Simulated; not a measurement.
## Geometry relaxation of B$_{5}$N (part 1 of 2)

- system: B$_{5}$N (P6/mmm, 6 atoms in the cell)
- method: DFT PBE, scalar-relativistic, plane waves, PAW, no spin polarisation

The structure was made by a generator, so it may or may not be a known phase. Figures and captions count atoms from 1; the log counts them from 0 in places.

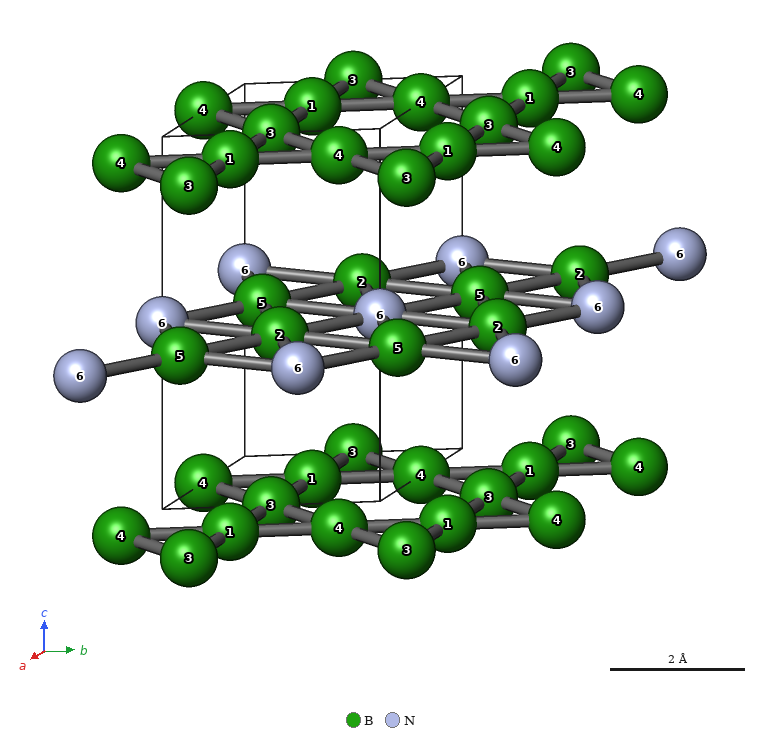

Fig. 1: The input geometry (ball-and-stick view of the cell of the calculation, repeated 2 × 2 × 1, seen slightly off an axis; atoms are numbered from 1 in the order of the input). An atom can appear more than once, as a periodic image. Near neighbours in the periodic cell (some may lie outside the picture): B has 4 B at 1.65 Å; B has 3 B at 1.90 Å and 3 N at 1.90 Å; N has 6 B at 1.90 Å.

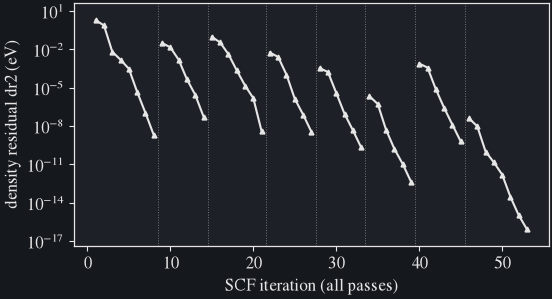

Fig. 2: Convergence of the self-consistent field: density residual dr2 against the SCF iteration. The dotted lines part the SCF passes of the relaxation: geometry steps, rejected trials and re-solves on a re-selected basis. The 8 passes take 6 to 8 iterations each, 53 in all.

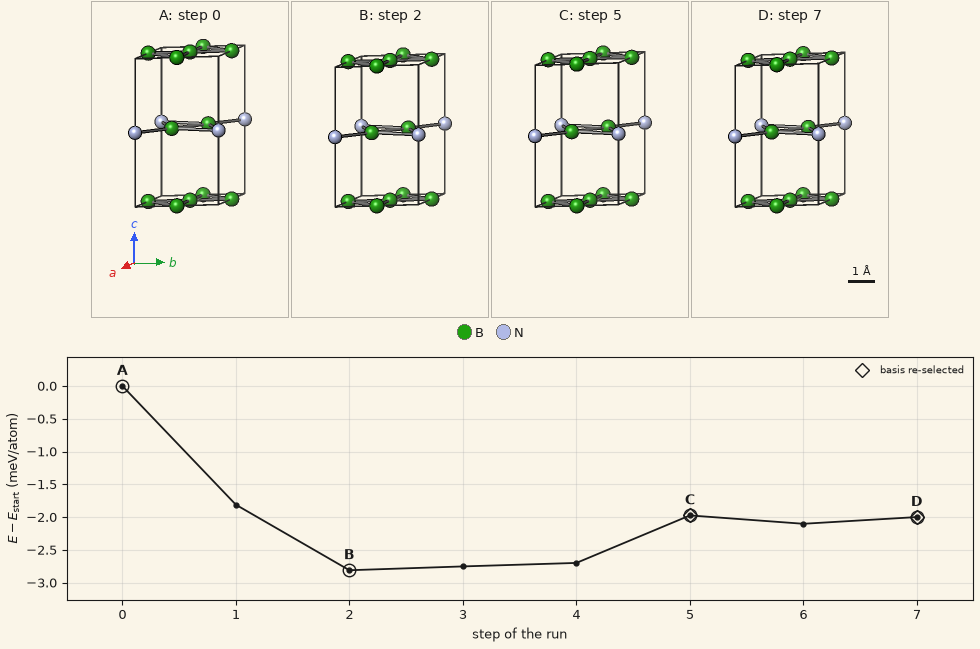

Fig. 3: Frames of the relaxation (ball-and-stick view of the cell of the calculation, seen slightly off an axis) above the curves, on which the letters mark them (the first geometry is step 0 here and step 1 in the log).

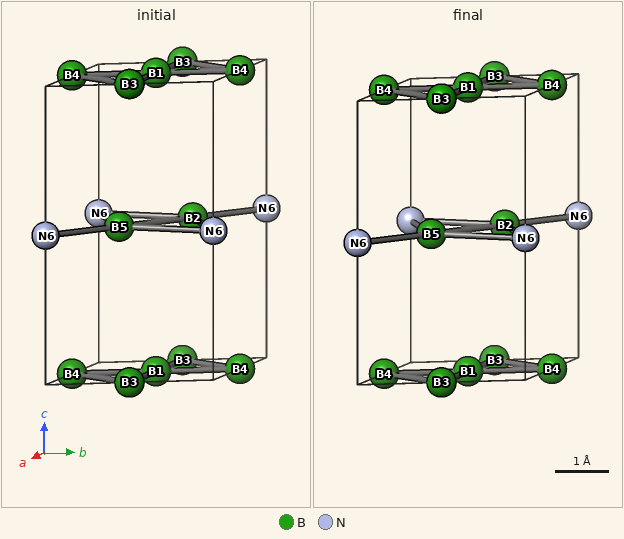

Fig. 4: Before (left) and after (right) the relaxation, at one scale (ball-and-stick view of the cell of the calculation, seen slightly off an axis). The atoms keep their places relative to the cell (all moves are under 0.005 Å). Cell: a = b stay at 3.296 Å, c 5.785 → 5.502 Å (−4.9 %). Volume −4.9 %. The space group stays P6/mmm (No. 191). The energy falls by 2.1 meV per atom in 5 geometry steps. All forces vanish by symmetry, so only the cell relaxes. The pressure goes from −0.48 to 0.00 GPa. 1 further SCF at an unchanged geometry re-selected the plane-wave basis for the new cell. The energy change given includes the shifts at the re-selections in mid-walk, which come without any move. A last SCF at the same geometry on a re-selected plane-wave basis shifts the energy by +0.1 meV per atom. (Atoms are counted from 1 in the order of the input.)

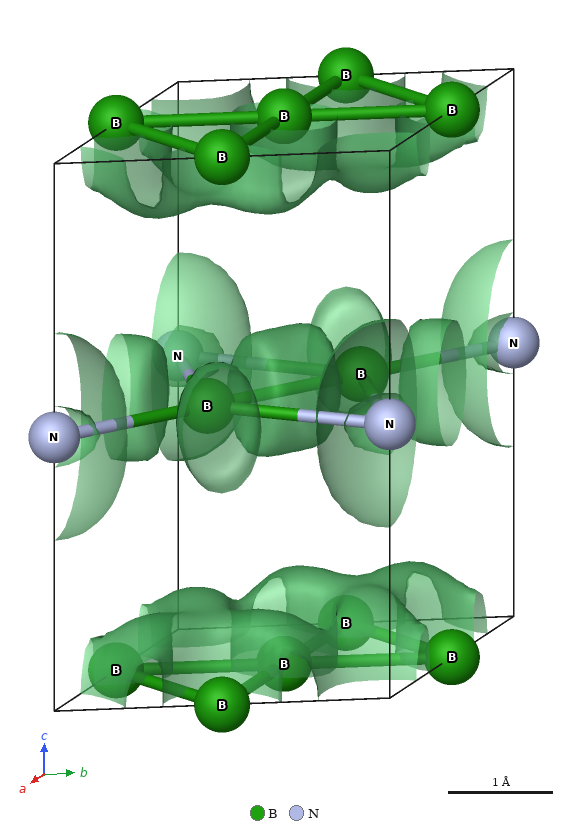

Fig. 5: Isosurface of the ELF at 0.65 (green), seen slightly off an axis. Only the valence region is drawn (cores and ρ < 0.01 e/Å³ removed). Sticks mark near contacts. The outline is the cell set on symmetry axes. Values along some short contacts: B–N (1.90 Å): the ELF peaks at about 0.75 between the atoms. The fields are those of the smooth PAW valence density.

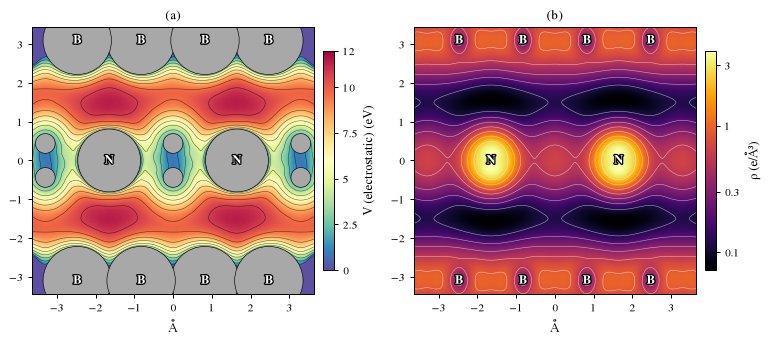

Fig. 6: (a) electrostatic potential (local pseudopotential plus Hartree) felt by an electron; (b) valence charge density (pseudo) on the (011̄) plane of the conventional cell. Grey discs, where drawn, cover atomic cores. The section cuts through B and N sites. B–B (1.65 Å): ρ is about 0.95 e/Å³ halfway, a local maximum along the line. Away from the nuclei the density in this plane falls to 0.07 e/Å³ at its lowest. Outside the cores the potential energy rises away from the atoms and is highest about 1.5 Å from the nearest atoms; outside the discs it spans about 11 eV, and its zero is arbitrary.

The input and output of the run follow.

## Input
```yaml
crystal:
  lattice:
    - [3.2957516237, 0.0, 0.0]
    - [-1.6478758118, 2.8542046307, 0.0]
    - [0.0, 0.0, 5.7845370884]
  atoms:
    - { symbol: B, position: [0.5, 0.5, 0.0] }
    - { symbol: B, position: [0.3333333333, 0.6666666667, 0.5] }
    - { symbol: B, position: [0.0, 0.5, 0.0] }
    - { symbol: B, position: [0.5, 0.0, 0.0] }
    - { symbol: B, position: [0.6666666667, 0.3333333333, 0.5] }
    - { symbol: "N", position: [0.0, 0.0, 0.5] }
basis:
  ecutwfc: 420
kpoints:
  mp_grid: { grid: [12, 12, 8] }
hamiltonian:
  xc: pbe
scf:
  occupations: { method: gaussian, width: 0.1 }
output:
  forces: true
  stress: true
  eigenvalues: true
  write_density: true
  write_potential: true
  elf: true
  volumetric_format: npy
relax:
  adjacent_minimum: "off"
  f_tol: 0.01
  max_steps: 80
  cell: { stress_tol: 0.05 }
```

Launched with:
```bash
dft run input.yaml --threads 1 --pin off --max-ram 2560MiB --backend cpu --events-out ev --progress --plain --runs-dir out
```

## Log
```
Engine: dft, aarch64-unknown-linux-gnu
Pseudopotentials: kind: paw
Pseudopotential: B, paw, valence charge 3, recommended cutoff 420 eV (normal), B.paw
Pseudopotential: N, paw, valence charge 5, recommended cutoff 420 eV (normal), N.paw
Functional definition: PBE
  parameter kappa = 0.804
  parameter beta = 0.06672455060314922
  exchange = pbe_x(kappa = kappa, mu = beta*pi^2/3)
  correlation = pbe_c(beta = beta)
Crystal: 6 atoms, lattice volume = 54.414 Å³
Basis set: ecut = 420 eV, 1087 PW (Γ), exchange–correlation on 48×48×80 points (8 copies of the dense FFT grid, shifted against one another)
Bands: 16, of which v1, the nominal top of the filled ones, is band 10 counted from 1 (9 counted from 0)
Symmetry: 24 space group operations
Space group: P6/mmm (ITA 191), of the structure as read, at distance tolerance 3.8e-5 Å
k-points: 95 of 1152
Non-local potential: B, projectors of the file, l = 0: 2, l = 1: 2, l = 2: 1
Non-local potential: N, projectors of the file, l = 0: 2, l = 1: 2, l = 2: 1
PAW form: soft (Blöchl's): semilocal exchange-correlation on the pseudo side does not see the compensation charge
PAW one-centre angular grid: B, 110 points (default); XC on 64 Gauss nodes
PAW one-centre angular grid: N, 110 points (default); XC on 64 Gauss nodes
Initial density: superposition of atomic densities (neutral atoms: chi_scale 0, normalization atom), corrected by the library's trained network
Initial wavefunctions: pseudopotential atomic-orbital guess
Functional: x = pbe(κ = 0.804, μ = 0.2195149727645171), c = pbe(β = 0.06672455060314922)
SCF iter   1: F=—  HF=-1154.682727 eV  |F-HF|=—  |Δ(HF+E_count)|=         —  Δρ=3.15e-2  dr2=1.97e0  ethr=1.77e-3  ⟨swp⟩=5.7  Hψ=8161  notcnv=0
preconditioner: auto → Kerker (q_TF=auto, 2.309 Å⁻¹)  [metal: Δε(μ)=0.019 eV  Ē_g=10.171 eV  σ=0.100 eV  W_gap=0.11  n_scr=10 (ndim 8)  ℏωp=22.5 eV  f_vac=0.000  D(μ)=2.90/eV (n_scr^D=34)]
SCF iter   2: F=—  HF=-1154.556269 eV  |F-HF|=—  |Δ(HF+E_count)|=   1.26e-1  Δρ=1.78e-2  dr2=7.44e-1  ethr=1.77e-3  ⟨swp⟩=1.5  Hψ=2338  notcnv=0  defer=7
SCF iter   3: F=—  HF=-1154.488537 eV  |F-HF|=—  |Δ(HF+E_count)|=   6.77e-2  Δρ=2.97e-3  dr2=6.58e-3  ethr=1.77e-3  ⟨swp⟩=1.8  Hψ=1673  notcnv=0  defer=15
SCF iter   4: F=—  HF=-1154.487697 eV  |F-HF|=—  |Δ(HF+E_count)|=   8.40e-4  Δρ=7.67e-4  dr2=1.54e-3  ethr=3.29e-5  ⟨swp⟩=1.7  Hψ=2533  notcnv=0  defer=93
SCF iter   5: F=—  HF=-1154.487505 eV  |F-HF|=—  |Δ(HF+E_count)|=   1.93e-4  Δρ=3.57e-4  dr2=3.05e-4  ethr=7.69e-6  ⟨swp⟩=1.0  Hψ=1431  notcnv=0  defer=93
SCF iter   6: F=—  HF=-1154.487450 eV  |F-HF|=—  |Δ(HF+E_count)|=   5.51e-5  Δρ=6.19e-5  dr2=4.71e-6  ethr=1.53e-6  ⟨swp⟩=1.1  Hψ=1452  notcnv=0  defer=93
SCF iter   7: F=—  HF=-1154.487454 eV  |F-HF|=—  |Δ(HF+E_count)|=   4.16e-6  Δρ=1.00e-5  dr2=1.07e-7  ethr=2.36e-8  ⟨swp⟩=2.1  Hψ=2060  notcnv=0  defer=93
SCF iter   8: F=-1154.487454 eV  HF=-1154.487454 eV  |F-HF|=1.25e-9  |Δ(HF+E_count)|=   2.02e-8  Δρ=1.20e-6  dr2=2.02e-9  ethr=5.00e-10  ⟨swp⟩=11.7  Hψ=9709  notcnv=0
SCF 1 converged in 8 iterations: F = -1154.487454 eV  dr2 = 2.02e-9
  greatest PAW one-centre occupation: 0.859 electrons in one spin orbital (limit 2), on the N atom at site 5 (counted from 0), in its partial waves of l = 0
relax step   1: F+E_penalty+E_count = -1154.48745378 eV  Δ(F+E_penalty+E_count) = +0.000e0 eV  max|allowed force component| = 6.538e-16 eV/Å  Δτ_max = 0.0000 Å  P = -0.480 GPa  Ω = 54.414 Å³  (8 SCF iters, dr2 threshold 1.00e-7 eV, accepted)
Crystal: 6 atoms, lattice volume = 53.106 Å³
Basis set: ecut = 420 eV, 1051 PW (Γ), exchange–correlation on 48×48×80 points (8 copies of the dense FFT grid, shifted against one another)
Initial density: handed on by an earlier stage of this run
Initial wavefunctions: those handed on with the density
iter 1 solved again at ethr=1.66e-4 eV; its pass at ethr=3.10e-3 eV (dr2=3.33e-2 eV) is discarded
SCF iter   1: F=—  HF=-1154.503152 eV  |F-HF|=—  |Δ(HF+E_count)|=         —  Δρ=3.86e-3  dr2=3.21e-2  ethr=1.66e-4  ⟨swp⟩=1.0  Hψ=10080  notcnv=0
preconditioner: auto → Kerker (q_TF=auto, 2.318 Å⁻¹)  [metal: Δε(μ)=0.016 eV  Ē_g=10.191 eV  σ=0.100 eV  W_gap=0.09  n_scr=10 (ndim 8)  ℏωp=22.8 eV  f_vac=0.000  D(μ)=2.55/eV (n_scr^D=22)]
SCF iter   2: F=—  HF=-1154.500996 eV  |F-HF|=—  |Δ(HF+E_count)|=   2.16e-3  Δρ=2.39e-3  dr2=1.44e-2  ethr=1.61e-4  ⟨swp⟩=1.0  Hψ=1520  notcnv=0
SCF iter   3: F=—  HF=-1154.498671 eV  |F-HF|=—  |Δ(HF+E_count)|=   2.33e-3  Δρ=7.05e-4  dr2=1.57e-3  ethr=7.20e-5  ⟨swp⟩=1.0  Hψ=1520  notcnv=0
SCF iter   4: F=—  HF=-1154.498308 eV  |F-HF|=—  |Δ(HF+E_count)|=   3.64e-4  Δρ=2.47e-4  dr2=4.56e-5  ethr=7.85e-6  ⟨swp⟩=1.5  Hψ=1848  notcnv=0
SCF iter   5: F=—  HF=-1154.498319 eV  |F-HF|=—  |Δ(HF+E_count)|=   1.08e-5  Δρ=4.01e-5  dr2=2.79e-6  ethr=2.28e-7  ⟨swp⟩=2.3  Hψ=2284  notcnv=0
SCF iter   6: F=-1154.498318 eV  HF=-1154.498318 eV  |F-HF|=2.29e-9  |Δ(HF+E_count)|=   3.91e-7  Δρ=8.19e-6  dr2=5.57e-8  ethr=3.00e-9  ⟨swp⟩=10.1  Hψ=11216  notcnv=0
SCF 2 converged in 6 iterations: F = -1154.498318 eV  dr2 = 5.57e-8
  greatest PAW one-centre occupation: 0.857 electrons in one spin orbital (limit 2), on the N atom at site 5 (counted from 0), in its partial waves of l = 0
relax step   2: F+E_penalty+E_count = -1154.49831822 eV  Δ(F+E_penalty+E_count) = -1.086e-2 eV  max|allowed force component| = 1.221e-15 eV/Å  Δτ_max = 0.0000 Å  P = -0.242 GPa  Ω = 53.106 Å³  energy of the carried Pulay correction = +2.999e-3 eV  (6 SCF iters, dr2 threshold 6.00e-7 eV, accepted)
Crystal: 6 atoms, lattice volume = 51.294 Å³
Basis set: ecut = 420 eV, 1003 PW (Γ), exchange–correlation on 48×48×80 points (8 copies of the dense FFT grid, shifted against one another)
iter 1 solved again at ethr=4.99e-4 eV; its pass at ethr=3.10e-3 eV (dr2=9.98e-2 eV) is discarded
SCF iter   1: F=—  HF=-1154.514461 eV  |F-HF|=—  |Δ(HF+E_count)|=         —  Δρ=6.72e-3  dr2=9.72e-2  ethr=4.99e-4  ⟨swp⟩=1.0  Hψ=10447  notcnv=0
preconditioner: auto → Kerker (q_TF=auto, 2.332 Å⁻¹)  [metal: Δε(μ)=0.002 eV  Ē_g=10.273 eV  σ=0.100 eV  W_gap=0.01  n_scr=10 (ndim 8)  ℏωp=23.2 eV  f_vac=0.000  D(μ)=3.14/eV (n_scr^D=34)]
SCF iter   2: F=—  HF=-1154.509115 eV  |F-HF|=—  |Δ(HF+E_count)|=   5.35e-3  Δρ=3.83e-3  dr2=3.50e-2  ethr=4.86e-4  ⟨swp⟩=1.0  Hψ=1520  notcnv=0
SCF iter   3: F=—  HF=-1154.505158 eV  |F-HF|=—  |Δ(HF+E_count)|=   3.96e-3  Δρ=1.21e-3  dr2=4.21e-3  ethr=1.75e-4  ⟨swp⟩=1.0  Hψ=1520  notcnv=0
SCF iter   4: F=—  HF=-1154.504335 eV  |F-HF|=—  |Δ(HF+E_count)|=   8.23e-4  Δρ=3.59e-4  dr2=2.33e-4  ethr=2.11e-5  ⟨swp⟩=1.0  Hψ=1522  notcnv=0
SCF iter   5: F=—  HF=-1154.504315 eV  |F-HF|=—  |Δ(HF+E_count)|=   2.06e-5  Δρ=7.73e-5  dr2=1.50e-5  ethr=1.17e-6  ⟨swp⟩=1.1  Hψ=1657  notcnv=0
SCF iter   6: F=—  HF=-1154.504312 eV  |F-HF|=—  |Δ(HF+E_count)|=   2.88e-6  Δρ=2.46e-5  dr2=1.53e-6  ethr=7.49e-8  ⟨swp⟩=1.2  Hψ=1546  notcnv=0
SCF iter   7: F=-1154.504312 eV  HF=-1154.504312 eV  |F-HF|=1.17e-9  |Δ(HF+E_count)|=   2.63e-7  Δρ=2.78e-6  dr2=3.95e-9  ethr=3.00e-9  ⟨swp⟩=9.3  Hψ=10345  notcnv=0
SCF 3 converged in 7 iterations: F = -1154.504312 eV  dr2 = 3.95e-9
  greatest PAW one-centre occupation: 0.854 electrons in one spin orbital (limit 2), on the N atom at site 5 (counted from 0), in its partial waves of l = 0
relax step   3: F+E_penalty+E_count = -1154.50431162 eV  Δ(F+E_penalty+E_count) = -5.993e-3 eV  max|allowed force component| = 3.577e-16 eV/Å  Δτ_max = 0.0000 Å  P = +0.156 GPa  Ω = 51.294 Å³  energy of the carried Pulay correction = +7.270e-3 eV  (7 SCF iters, dr2 threshold 6.00e-7 eV, accepted)
Crystal: 6 atoms, lattice volume = 51.830 Å³
iter 1 solved again at ethr=2.81e-5 eV; its pass at ethr=3.10e-3 eV (dr2=5.62e-3 eV) is discarded
SCF iter   1: F=—  HF=-1154.504808 eV  |F-HF|=—  |Δ(HF+E_count)|=         —  Δρ=1.67e-3  dr2=5.69e-3  ethr=2.81e-5  ⟨swp⟩=2.1  Hψ=9474  notcnv=0
preconditioner: auto → Kerker (q_TF=auto, 2.328 Å⁻¹)  [metal: Δε(μ)=0.018 eV  Ē_g=10.228 eV  σ=0.100 eV  W_gap=0.10  n_scr=10 (ndim 8)  ℏωp=23.1 eV  f_vac=0.000  D(μ)=2.26/eV (n_scr^D=22)]
SCF iter   2: F=—  HF=-1154.504377 eV  |F-HF|=—  |Δ(HF+E_count)|=   4.31e-4  Δρ=1.03e-3  dr2=2.54e-3  ethr=2.81e-5  ⟨swp⟩=1.0  Hψ=1520  notcnv=0
SCF iter   3: F=—  HF=-1154.503962 eV  |F-HF|=—  |Δ(HF+E_count)|=   4.14e-4  Δρ=2.08e-4  dr2=1.05e-4  ethr=1.27e-5  ⟨swp⟩=1.0  Hψ=1521  notcnv=0
SCF iter   4: F=—  HF=-1154.503963 eV  |F-HF|=—  |Δ(HF+E_count)|=   9.29e-7  Δρ=5.32e-5  dr2=1.36e-6  ethr=5.27e-7  ⟨swp⟩=1.3  Hψ=1612  notcnv=0
iter 5 did not close the SCF: its close was put off for the readings that it lacked (scf_convergence_deferred on its scf_iter line)
SCF iter   5: F=-1154.503963 eV  HF=-1154.503963 eV  |F-HF|=5.88e-9  |Δ(HF+E_count)|=   3.00e-7  Δρ=1.10e-5  dr2=8.05e-8  ethr=6.78e-9  ⟨swp⟩=2.5  Hψ=2335  notcnv=0
SCF iter   6: F=-1154.503963 eV  HF=-1154.503963 eV  |F-HF|=8.46e-10  |Δ(HF+E_count)|=   7.65e-9  Δρ=2.58e-6  dr2=3.60e-9  ethr=4.03e-10  ⟨swp⟩=6.5  Hψ=9732  notcnv=0
SCF 4 converged in 6 iterations: F = -1154.503963 eV  dr2 = 3.60e-9
  greatest PAW one-centre occupation: 0.855 electrons in one spin orbital (limit 2), on the N atom at site 5 (counted from 0), in its partial waves of l = 0
relax step   4: F+E_penalty+E_count = -1154.50396299 eV  Δ(F+E_penalty+E_count) = +3.486e-4 eV  max|allowed force component| = 2.961e-16 eV/Å  Δτ_max = 0.0000 Å  P = +0.028 GPa  Ω = 51.830 Å³  energy of the carried Pulay correction = +5.994e-3 eV  (6 SCF iters, dr2 threshold 4.90e-7 eV, accepted)
Crystal: 6 atoms, lattice volume = 51.985 Å³
iter 1 solved again at ethr=1.76e-6 eV; its pass at ethr=3.10e-3 eV (dr2=3.51e-4 eV) is discarded
```

The PBE cell relaxation behind this (6 atoms in its input) needed 44 s (wall time) on one thread of Arm Neoverse V1, with a peak memory of 0.38 GiB. The host was shared, and the program was a development build.
